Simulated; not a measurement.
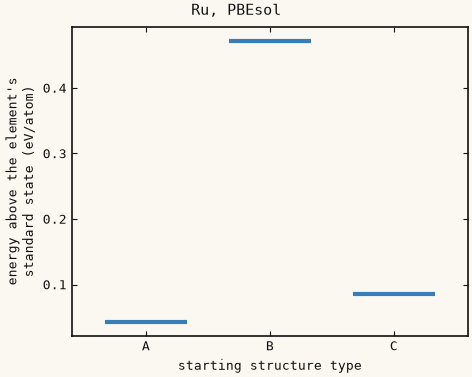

The plot gives the computed energy above the element's standard state of each starting structure type for Ru. The labels are replaced by letters. In alphabetical order the cases are: alpha-gallium type; dhcp; samarium (9R).

How it was computed, with an electronic-structure code: a formula put on the sites of a structure type, uncorrected energy per atom over the elements' standard states (H N O F Cl as gases), plane-wave PAW DFT, cell and atoms relaxed at 0 K and 0 GPa, spin start parallel or as listed, metals to 4 meV/atom. Level: PBEsol, no spin polarisation.

wave cutoff 420 eV.

The names give the starting types; a cell can relax into another structure.

> Which letter stands for which starting structure type?

A: samarium (9R) (0.043 eV/atom); B: alpha-gallium type (0.472 eV/atom); C: dhcp (0.086 eV/atom).

Run times: 3 timed runs behind this (PBEsol cell relaxation; inputs of 2 to 4 atoms) took 36 s to 4 min of wall time each, on one thread (processor not recorded). The program was a development build.
